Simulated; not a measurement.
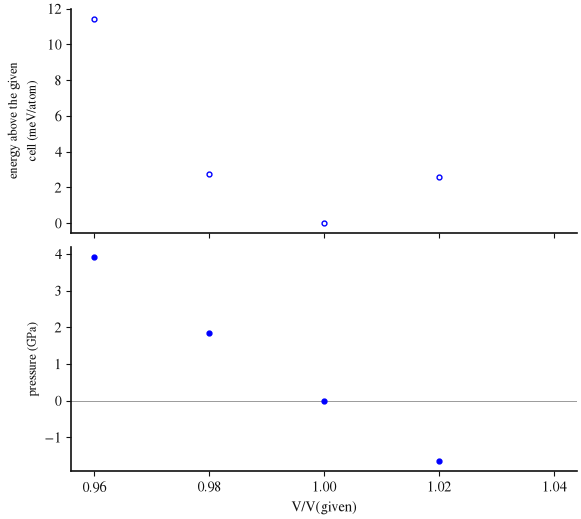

The plot gives the computed energy above the given cell and pressure against V/V(given) for LaS, space group Fm-3m (No. 225) (cell built by us, not taken from a database).

Cell as given: a = 4.097 Å, b = 4.097 Å, c = 4.097 Å, α = 60.00°, β = 60.00°, γ = 60.00°; 2 atoms.

Method: plane-wave density functional theory, PAW datasets, Gaussian smearing 0.05 eV: equation of state, the given zero-pressure cell scaled in volume with shape and atoms relaxed (as far as symmetry leaves them free). Level: revPBE with D3(BJ), no spin polarisation. The state reached is without moments.

exact exchange fraction 0; fraction rule fixed; exchange screening 0 1/Å; wave cutoff 420 eV; k mesh 8×8×8.

V(given) is 24.32 Å³/atom.

The point at V/V(given) 1.04 is left out of the plot. What does the calculation give there?

```csv
V/V(given),energy above the given cell (meV/atom),pressure (GPa)
1.04,9.88,-3.13
```

Keep in mind: no spin-orbit coupling, which matters for these elements.

Run times: 5 of the runs behind this (inputs of 2 atoms) needed 0.46 to 0.94 s of wall time each (median 0.47 s), on 4 threads of Arm Neoverse V2. The hosts were shared, and the program was a development build.
